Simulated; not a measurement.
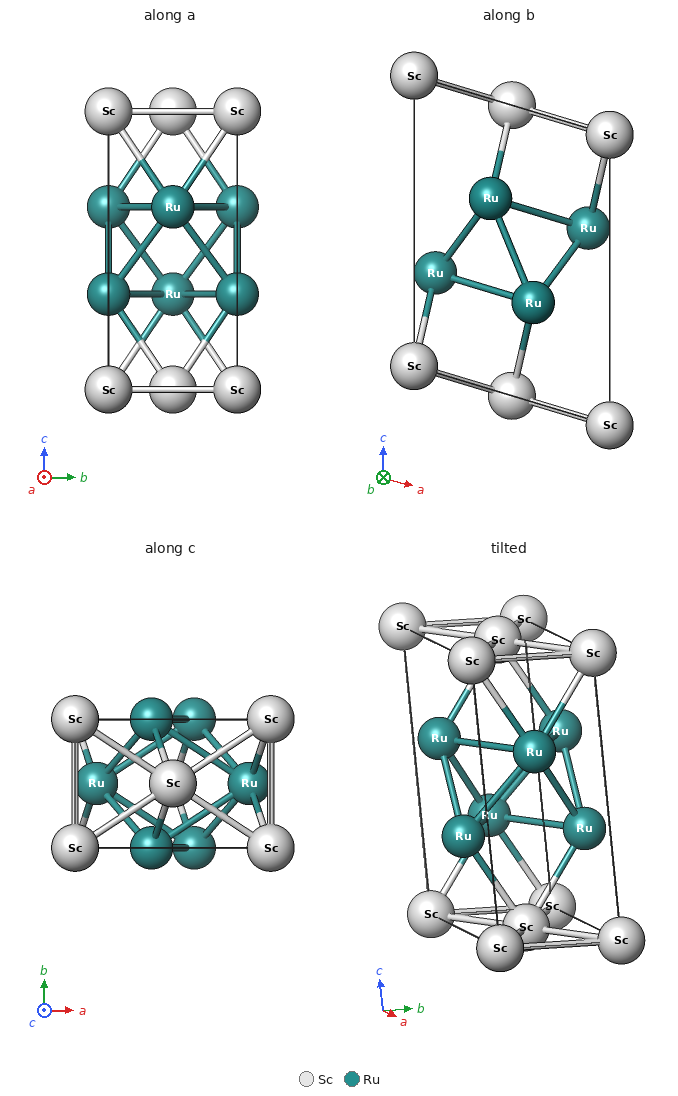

Structure drawing (ball-and-stick), viewed along the a axis, along the b axis, along the c axis and slightly off an axis. The conventional unit cell is outlined; an atom on or near a face, edge or corner is repeated at each equivalent position.

Lattice parameters: a = 4.792 Å, b = 3.018 Å, c = 6.813 Å, α = 90.00°, β = 106.83°, γ = 90.00°.

### Give the structure in the form of a table of Wyckoff sites, with free fractional coordinates to two decimals.

Space group C2/m (No. 12).
| atom | site | x | y | z |
| --- | --- | --- | --- | --- |
| Sc | 2a | 0.50 | 0.50 | 0.00 |
| Ru | 4i | 0.11 | 0.50 | 0.34 |

The structure was taken from a random cell made by a generator, so it need not be a real form of the compound. It was relaxed with DFT PBE, scalar-relativistic, plane waves, PAW.

Run time: the PBE cell relaxation behind this (3 atoms in its input) took 1.8 min of wall time on one thread of Intel Xeon Platinum 8488C (Sapphire Rapids), with a peak memory of 0.95 GiB. The host was shared, and the program was a development build.
